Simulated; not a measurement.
System: Ga (space group Cmcm).

Calculation: plane-wave DFT, scalar-relativistic PAW made under PBE with cores redone for the functional, no dispersion; the given relaxed cell is scaled uniformly, energy at zero smearing counts from the unscaled cell, pressure at the given Fermi-Dirac smearing is positive in compression. All runs: no spin polarisation.

- wave cutoff: 420 eV
- smearing width: 0.1 eV

Settings that differ: PBEsol: k mesh 14×14×11; revPBE: k mesh 13×13×11; V(given) differs: PBEsol 17.91 Å³/atom, revPBE 19.69 Å³/atom.

What does the calculation give for the energy change per atom against V/V(given), with one curve for each functional? The cases: PBEsol; revPBE.

The fitted equilibrium volumes, smallest first, are PBEsol 17.95, revPBE 19.73 Å³/atom. The fitted bulk moduli, smallest first, are revPBE 42.3, PBEsol 58.9 GPa.

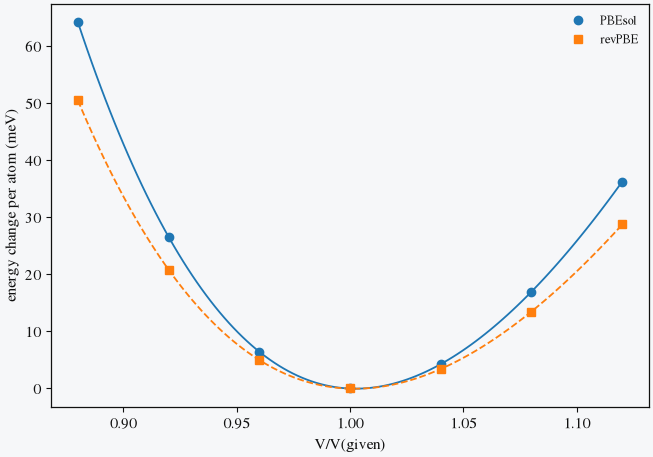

Caveats: bonds stretch with the cell, so the curve is stiffer than the relaxed crystal.

Wall times with 2 atoms in the input: revPBE equation of state (7 runs), 2.6 to 4.1 s each on 2 threads (processor not recorded); PBEsol equation of state (7 runs), 7.9 to 15 s each on 2 threads of Arm Neoverse V1. This isn't a like-for-like benchmark. Some hosts were shared, and the program was a development build.
